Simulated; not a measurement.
# Mending a geometry relaxation on Al

System: Al (P6₃/mmc, 2 atoms in the cell, total charge −4).
Method of run A: DFT, PBEsol, plane waves, PAW, no spin polarisation.

The structure was built on a prototype by a generator; it need not be a known phase. The run did not end well. Text and figures count atoms from 1; the logs count them from 0 in places.

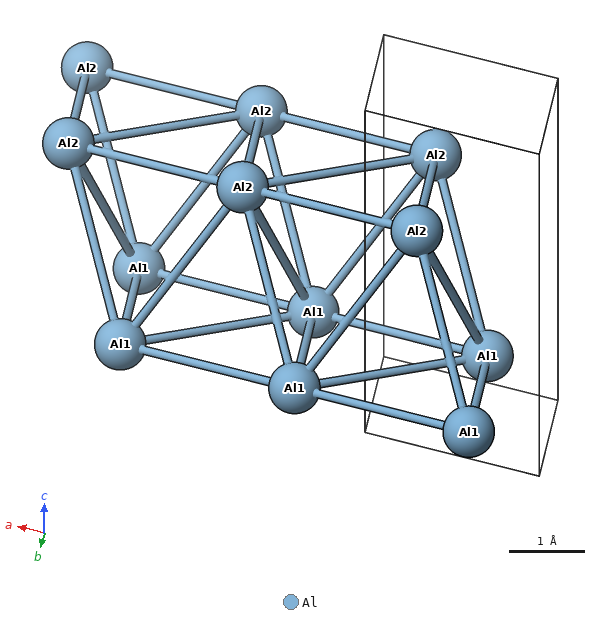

Figure 1. The input geometry (ball-and-stick view of the cell of the calculation, repeated 3 × 2 × 1, seen at an oblique angle; atoms are numbered from 1 in the order of the input). An atom can appear more than once, as a periodic image.

Input, run A:
```yaml
crystal:
  lattice:
    - [2.8463880775, 0.0, 0.0]
    - [-1.4231940388, 2.4650443841, 0.0]
    - [0.0, 0.0, 4.6111486856]
  atoms:
    - { symbol: Al, position: [0.3333333333, 0.6666666667, 0.25] }
    - { symbol: Al, position: [0.6666666667, 0.3333333333, 0.75] }
kpoints:
  mp_grid: { grid: [17, 17, 9] }
scf:
  occupations: { method: fermi_dirac, width: 0.05 }
  max_iter: 75
hamiltonian:
  xc: pbesol
  pseudopotentials: { kind: paw }
output:
  forces: true
  stress: true
relax:
  f_tol: 0.005
  max_steps: 40
  cell: {}
total_charge: -4
```

Command:
```bash
dft run input.yaml --threads 1 --pin off --max-ram 2048MiB --backend cpu --events-out ev --progress --plain --runs-dir out
```

Hardware: 1 thread of Arm Neoverse V1, 112 GiB of memory available, shared host.

Output, shortened to warnings, some set-up lines, iterations and results (run A):
```
Error: refused after 7 iterations: one_centre_occupation = 2.24e0 (threshold 2.00e0); read on the Al atom at site 1 (counted from 0), in its partial waves of l = 2. The loop had accepted its state. The figure is how many electrons the atom's PAW partial-wave expansion lays in one spin orbital inside its sphere. Of a state that the partial waves describe, at an atom whose sphere does not reach far …
Basis set: ecut = 420 eV, 615 PW (Γ), exchange–correlation on 40×40×64 points (8 copies of the dense FFT grid, shifted against one another)
Symmetry: 24 space group operations
k-points: 165 of 2601
Initial density: superposition of atomic densities (neutral atoms scaled as one to the charged cell's electrons: chi_scale 0, normalization atom), corrected by the library's trained network
[...]
SCF iter   1: F=—  HF=-1010.671326 eV  |F-HF|=—  |Δ(HF+E_count)|=         —  Δρ=1.24e-2  dr2=3.64e-2  ethr=1.77e-3  ⟨swp⟩=5.5  Hψ=11077  notcnv=0
SCF iter   2: F=—  HF=-1010.533584 eV  |F-HF|=—  |Δ(HF+E_count)|=   1.38e-1  Δρ=6.74e-3  dr2=1.11e-2  ethr=3.64e-4  ⟨swp⟩=2.3  Hψ=4126  notcnv=0  defer=46
SCF iter   3: F=—  HF=-1010.496534 eV  |F-HF|=—  |Δ(HF+E_count)|=   3.70e-2  Δρ=4.39e-4  dr2=3.62e-5  ethr=1.11e-4  ⟨swp⟩=2.4  Hψ=2911  notcnv=0  defer=47
SCF iter   4: F=—  HF=-1010.496483 eV  |F-HF|=—  |Δ(HF+E_count)|=   5.09e-5  Δρ=6.67e-5  dr2=8.13e-7  ethr=3.62e-7  ⟨swp⟩=1.2  Hψ=1482  notcnv=0  defer=46
SCF iter   5: F=-1010.496483 eV  HF=-1010.496483 eV  |F-HF|=1.65e-9  |Δ(HF+E_count)|=   5.61e-8  Δρ=2.95e-6  dr2=2.66e-9  ethr=8.13e-9  ⟨swp⟩=1.6  Hψ=1628  notcnv=0  defer=46
[... 54 lines ...]
SCF iter   3: F=—  HF=-845.350018 eV  |F-HF|=—  |Δ(HF+E_count)|=   2.05e-1  Δρ=2.12e-3  dr2=1.10e-4  ethr=1.31e-3  ⟨swp⟩=5.5  Hψ=4202  notcnv=0  defer=59
SCF iter   4: F=—  HF=-845.353769 eV  |F-HF|=—  |Δ(HF+E_count)|=   3.75e-3  Δρ=3.42e-4  dr2=2.34e-6  ethr=1.10e-6  ⟨swp⟩=6.6  Hψ=5435  notcnv=0  defer=52
SCF iter   5: F=—  HF=-845.353744 eV  |F-HF|=—  |Δ(HF+E_count)|=   2.48e-5  Δρ=2.00e-4  dr2=8.52e-7  ethr=2.00e-9  ⟨swp⟩=14.8  Hψ=12144  notcnv=0
SCF iter   6: F=—  HF=-845.353734 eV  |F-HF|=—  |Δ(HF+E_count)|=   9.67e-6  Δρ=4.38e-5  dr2=4.21e-8  ethr=2.00e-9  ⟨swp⟩=9.6  Hψ=11303  notcnv=0
SCF iter   7: F=-845.353734 eV  HF=-845.353734 eV  |F-HF|=5.59e-9  |Δ(HF+E_count)|=   4.65e-7  Δρ=4.28e-6  dr2=3.63e-10  ethr=4.21e-10  ⟨swp⟩=9.7  Hψ=8372  notcnv=0
Step failed. What follows is not a result of the run: it is the report of the last solve that finished, which converged after 5 SCF iterations.
Free energy (F): -890.326118 eV
Harris-Foulkes:  -890.326118 eV  (|F-HF|=3.77e-8)
Internal energy: -890.320314 eV  (E = F + TS)
E sigma→0 (E₀):  -890.323216 eV
Entropy (-TS):   -0.005804 eV (-2.902 meV/atom)
Fermi energy:    36.173924 eV
--- Per-component energies (eV) ---
  E_band       = 246.271347
  E_kinetic    = 254.051437
  E_local      = 101.128525  (includes V_loc(G=0)·N_el)
  E_nonlocal   = 55.919200
  E_hartree    = 6.132513
  E_xc         = -159.647831
  E_vxc        = -159.571118  (∫ρ·V_xc dr)
  E_paw        = -926.910558  (= ΣΔE_a)
  E_vpaw       = -17.521899  (= ΣTr[D̂ρ^β])
  E_aug_tail   = -0.000000  (compensation charges beyond the density's cutoff)
  E_ewald      = -221.031879
  E_core_change = 0.038278  (= ΣΔE_core)
  E_smearing   = -0.005804  (= −TS)
  E_closure    = -0.000000  (closes the sum)
  E_deformation_potential = -205.357581  (in the stress; not in F)
  Σ components = -890.326118   (vs F -890.326118, Δ=0.00e0)
--- Forces (eV/Å), atoms counted from 1 ---
  atom   1  Al    -0.00000000     0.00000000     0.00000000
  atom   2  Al     0.00000000    -0.00000000     0.00000000
  max |Σ_I F_I| component: 1.85e-17 eV/Å
--- Stress (GPa, compression-positive) ---
     -383.403250      -0.000000       0.000000
       -0.000000    -383.403250       0.000000
        0.000000       0.000000    -387.014430
  P = ⅓ Tr σ = -384.6070 GPa (-3846.070 kbar)
End of that report.
this run last wrote the structure of step 8 to [file]
[...]
```

What should be changed in this input?

The input was spoiled on purpose: a charge that the system can't hold (`total_charge`). So large a charge makes the cell unphysical, and its energy depends on the uniform background. The run did not converge: “refused after 7 iterations: one_centre_occupation = 2.24e0 (threshold 2.00e0); read on the Al atom at site 1 (counted from 0), in its partial waves of l = 2. The loop had accepted its state. The figure is how many electrons the atom's PAW partial-wave expansion lays in one spin orbital inside its sphere …” Its last values aren't those of a finished run.

A run of the same system that converges differs from this input as follows (lines with − go, lines with + come):
```diff
-  max_iter: 75
-total_charge: -4
```

Output, shortened to warnings, some set-up lines, iterations and results (run B):
```
Basis set: ecut = 420 eV, 615 PW (Γ), exchange–correlation on 40×40×64 points (8 copies of the dense FFT grid, shifted against one another)
Symmetry: 24 space group operations
k-points: 165 of 2601
Initial density: superposition of atomic densities (neutral atoms: chi_scale 0, normalization atom), corrected by the library's trained network
[...]
SCF iter   1: F=—  HF=-1049.036842 eV  |F-HF|=—  |Δ(HF+E_count)|=         —  Δρ=2.07e-3  dr2=1.64e-3  ethr=1.77e-3  ⟨swp⟩=5.5  Hψ=9744  notcnv=0
SCF iter   2: F=—  HF=-1049.036585 eV  |F-HF|=—  |Δ(HF+E_count)|=   2.57e-4  Δρ=1.27e-3  dr2=6.31e-4  ethr=2.73e-5  ⟨swp⟩=1.1  Hψ=2489  notcnv=0
SCF iter   3: F=—  HF=-1049.036379 eV  |F-HF|=—  |Δ(HF+E_count)|=   2.06e-4  Δρ=4.73e-5  dr2=4.22e-7  ethr=1.05e-5  ⟨swp⟩=1.9  Hψ=1510  notcnv=0
SCF iter   4: F=—  HF=-1049.036383 eV  |F-HF|=—  |Δ(HF+E_count)|=   4.15e-6  Δρ=7.54e-6  dr2=1.46e-8  ethr=7.04e-9  ⟨swp⟩=2.1  Hψ=1641  notcnv=0
SCF iter   5: F=-1049.036383 eV  HF=-1049.036383 eV  |F-HF|=4.87e-11  |Δ(HF+E_count)|=   1.93e-9  Δρ=1.02e-6  dr2=1.71e-10  ethr=2.43e-10  ⟨swp⟩=1.4  Hψ=1282  notcnv=0
[... 14 lines ...]
SCF iter   2: F=—  HF=-1049.037101 eV  |F-HF|=—  |Δ(HF+E_count)|=   1.36e-6  Δρ=4.28e-6  dr2=5.46e-10  ethr=6.59e-11  ⟨swp⟩=2.0  Hψ=1688  notcnv=0
SCF iter   3: F=—  HF=-1049.037101 eV  |F-HF|=—  |Δ(HF+E_count)|=  9.40e-10  Δρ=1.92e-6  dr2=1.04e-10  ethr=9.09e-12  ⟨swp⟩=1.0  Hψ=1155  notcnv=0
SCF iter   4: F=-1049.037101 eV  HF=-1049.037101 eV  |F-HF|=4.55e-13  |Δ(HF+E_count)|=  2.21e-10  Δρ=3.08e-8  dr2=2.09e-13  ethr=1.00e-12  ⟨swp⟩=4.8  Hψ=3484  notcnv=0
SCF 4 converged in 4 iterations: F = -1049.037101 eV  dr2 = 2.09e-13
relax step   4: F+E_penalty+E_count = -1049.03710105 eV  Δ(F+E_penalty+E_count) = -1.062e-4 eV  max|allowed force component| = 1.446e-17 eV/Å  Δτ_max = 0.0000 Å  P = +0.002 …
basis re-selected at this cell: Δ(F+E_penalty+E_count) = -1.062e-4 eV, ΔP = +0.006 GPa vs the last step (what re-selecting the basis moved, of the pressure what is left beyond the Pulay correction that the steps carried, after the strain that the cell walked since its last selection, with what the …
SCF converged after 4 iterations
Free energy (F): -1049.037101 eV
Harris-Foulkes:  -1049.037101 eV  (|F-HF|=4.55e-13)
Internal energy: -1049.031696 eV  (E = F + TS)
E sigma→0 (E₀):  -1049.034398 eV
Entropy (-TS):   -0.005405 eV (-2.703 meV/atom)
Fermi energy:    8.020122 eV
--- Per-component energies (eV) ---
  E_band       = 21.371013
  E_kinetic    = 45.935848
  E_local      = 19.871983  (includes V_loc(G=0)·N_el)
  E_nonlocal   = 20.907951
  E_hartree    = 0.197862
  E_xc         = -78.950915
  E_vxc        = -58.489072  (∫ρ·V_xc dr)
  E_paw        = -909.437600  (= ΣΔE_a)
  E_vpaw       = -7.251417  (= ΣTr[D̂ρ^β])
  E_aug_tail   = -0.000005  (compensation charges beyond the density's cutoff)
  E_ewald      = -147.595097
  E_core_change = 0.038278  (= ΣΔE_core)
  E_smearing   = -0.005405  (= −TS)
  E_closure    = 0.000000  (closes the sum)
  Σ components = -1049.037101   (vs F -1049.037101, Δ=0.00e0)
--- Forces (eV/Å), atoms counted from 1 ---
  atom   1  Al     0.00000000    -0.00000000     0.00000000
  atom   2  Al     0.00000000     0.00000000     0.00000000
  max |Σ_I F_I| component: 2.31e-18 eV/Å
--- Stress (GPa, compression-positive) ---
       -0.000914      -0.000000       0.000000
       -0.000000      -0.000914       0.000000
        0.000000       0.000000       0.008498
  P = ⅓ Tr σ = 0.0022 GPa (0.022 kbar)
--- Relaxed structure (3 steps of the walk, 3 accepted, 1 SCFs on fresh bases) ---
  F+E_penalty+E_count = -1049.03710105 eV   max|allowed force component| = 1.446e-17 eV/Å   (the final SCF, on the basis selected at the relaxed cell)
  cell:  # Å, volume = 32.6182 Å³
    - [2.8501254427941642, 2.8905524892092055e-11, 0.0]
    - [-1.425062721422115, 2.4682810374176656, 0.0]
    - [0.0, 0.0, 4.636613441253374]
  atoms:
    - { symbol: Al, position: [0.33333333333333326, 0.6666666666666665, 0.24999999999999997] }
    - { symbol: Al, position: [0.6666666666666666, 0.3333333333333333, 0.7499999999999999] }
```

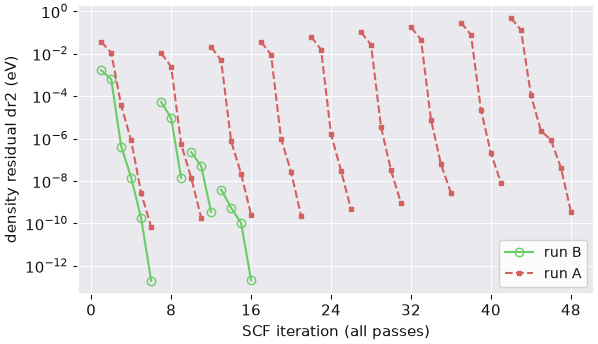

Figure 2. Convergence of the two runs: density residual dr2 against the SCF iteration. A break in a curve parts two SCF passes. Run B takes 16 iterations in all, and run A stops after 48.

The two runs side by side:

```tsv
quantity	run A	run B
outcome	not converged	converged
free energy per atom (eV)	–	−524.5186
pressure (GPa)	–	0.00
volume per atom (Å³)	–	16.31
largest force (eV/Å)	–	0.000
SCF iterations	–	16
irreducible k-points	–	165
wall time (shared host)	28 s	7.5 s
```
